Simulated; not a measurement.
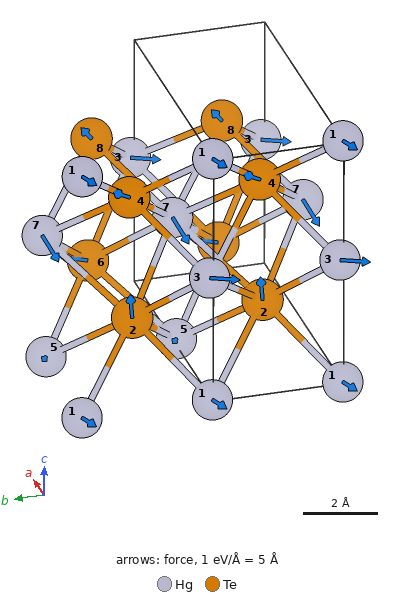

Starting geometry of crystalline HgTe (built on the CsCl type) with the computed forces as blue arrows. Style: ball-and-stick. Shown: the cell of the calculation, repeated 1 × 2 × 1 with one cell outlined, from a free direction.

Case: shaken.

Theory: DFT, PBEsol, plane waves, PAW.

Input
```yaml
crystal:
  lattice:
    - [7.3978564623, 0.0237229637, -0.012493986]
    - [0.0118614818, 3.7075236019, 0.0012593832]
    - [-0.012493986, 0.0025187665, 7.4263678559]
  atoms:
    - { symbol: Hg, position: [0.0056000934, 0.003570536, 0.0037392996] }
    - { symbol: Te, position: [0.2512436986, 0.4701765664, 0.2569685854] }
    - { symbol: Hg, position: [0.0047849416, 0.0262592109, 0.5113195589] }
    - { symbol: Te, position: [0.2599867803, 0.4879706137, 0.7529258083] }
    - { symbol: Hg, position: [0.4968619161, -0.0191134537, 0.0104124534] }
    - { symbol: Te, position: [0.7561034775, 0.5022882568, 0.2444332984] }
    - { symbol: Hg, position: [0.5192574046, -0.0025519529, 0.502954457] }
    - { symbol: Te, position: [0.7383854023, 0.4865318235, 0.7576944697] }
kpoints:
  mp_grid: { grid: [2, 6, 2] }
hamiltonian:
  xc: pbesol
scf:
  occupations: { method: fermi_dirac, width: 0.05 }
relax:
  f_tol: 0.01
  cell: {}
  max_steps: 120
```

Command:
```bash
dft run input.yaml --threads 2 --pin off --max-ram 2211MiB --backend cpu --events-out ev --progress --plain --runs-dir out
```

**Is this structure relaxed? If not, where do the atoms go?**

It isn't relaxed: the largest force vector, on Hg7, is 0.19 eV/Å. The final displacements follow the starting forces only in part (cosine between the two patterns 0.43). The energy falls by 232 meV per atom in 17 accepted moves (22 points after the start). Largest force component: 0.17 eV/Å at the start, 0.0031 eV/Å at the end. The pressure goes from 0.50 to 0.00 GPa. The line search rejected the trial steps at points 10, 18 of the run, counted from 0. The SCF was repeated 3 times at an unchanged geometry on a basis and grid sized afresh for the cell, which shifted the energy by 8.7 meV per atom at most. Te4 moves most relative to the cell: 0.81 Å along +b. Largest moves by element: Te 0.81 Å, Hg 0.16 Å. Cell: a 7.398 → 6.753 Å (−8.7 %), b 3.708 → 4.940 Å (+33.2 %), c 7.426 → 6.754 Å (−9.1 %), β 90.2° → 90.0°, γ 89.6° → 90.0°. Volume +10.6 %. Some distances before and after: Hg3–Te4 3.120 → 4.032 Å, Hg1–Te6 3.163 → 4.034 Å, Hg5–Te8 3.172 → 4.034 Å, Te4–Hg5 3.193 → 4.033 Å. Among the angles between lasting bonds that change: Te2–Hg3–Te8 115.5° → 109.4°, Te6–Hg7–Te8 114.9° → 109.5°, Hg1–Te2–Hg7 113.3° → 109.4°. The space group (tolerance 0.01 Å) goes from P1 (No. 1) to P4/nmm (No. 129).

Limits of the set-up: the k-point mesh may be coarse for a cell with partly filled bands.

The PBEsol relaxation behind this (8 atoms in its input) took 7.1 min of wall time on 2 threads of Intel Xeon at 2.5 GHz (Skylake/Cascade Lake), with a peak memory of 0.65 GiB. The host was shared, and the program was a development build.
